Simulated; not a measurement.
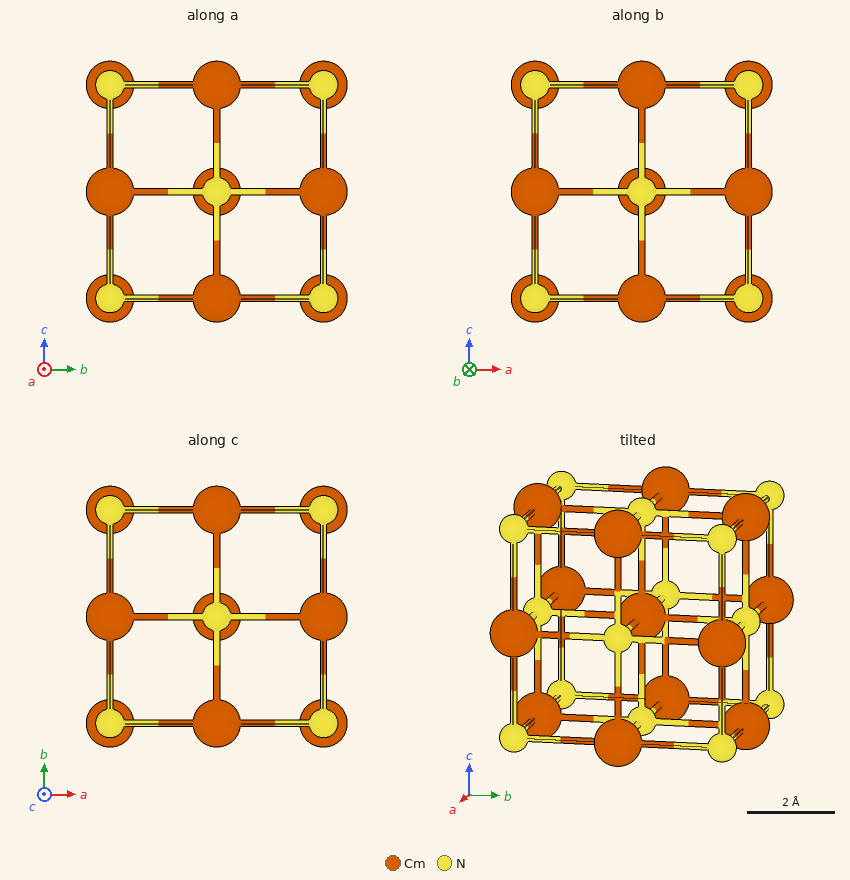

The figure gives a ball-and-stick picture of the atoms, viewed along the a axis, along the b axis, along the c axis and slightly off an axis. The frame is the conventional unit cell; atoms at its boundary are shown with their periodic copies.

Lattice parameters: a = 4.9432 Å, b = 4.9432 Å, c = 4.9432 Å, α = 90.000°, β = 90.000°, γ = 90.000°.

Question: Express the structure as a CIF in P1 with every atom of the cell.

Answer:
```cif
data_structure
_symmetry_space_group_name_H-M 'P 1'
_symmetry_Int_Tables_number 1
_cell_length_a 4.9432
_cell_length_b 4.9432
_cell_length_c 4.9432
_cell_angle_alpha 90.000
_cell_angle_beta 90.000
_cell_angle_gamma 90.000
_cell_volume 120.79
loop_
_atom_site_label
_atom_site_type_symbol
_atom_site_fract_x
_atom_site_fract_y
_atom_site_fract_z
_atom_site_occupancy
Cm1 Cm 0.0000 0.0000 0.5000 1
N1 N 0.0000 0.0000 0.0000 1
Cm2 Cm 0.0000 0.5000 0.0000 1
N2 N 0.0000 0.5000 0.5000 1
Cm3 Cm 0.5000 0.0000 0.0000 1
N3 N 0.5000 0.0000 0.5000 1
Cm4 Cm 0.5000 0.5000 0.5000 1
N4 N 0.5000 0.5000 0.0000 1
```

It goes back to a structure type filled with these elements by a generator (whether the compound takes this form wasn't checked). The geometry comes from a coarse first relaxation with the program, DFT PBEsol, scalar-relativistic, plane waves, PAW.

Timing: the PBEsol fixed-volume relaxation behind this (2 atoms in its input) took 7.8 s on 4 threads (processor not recorded). The program was a development build.
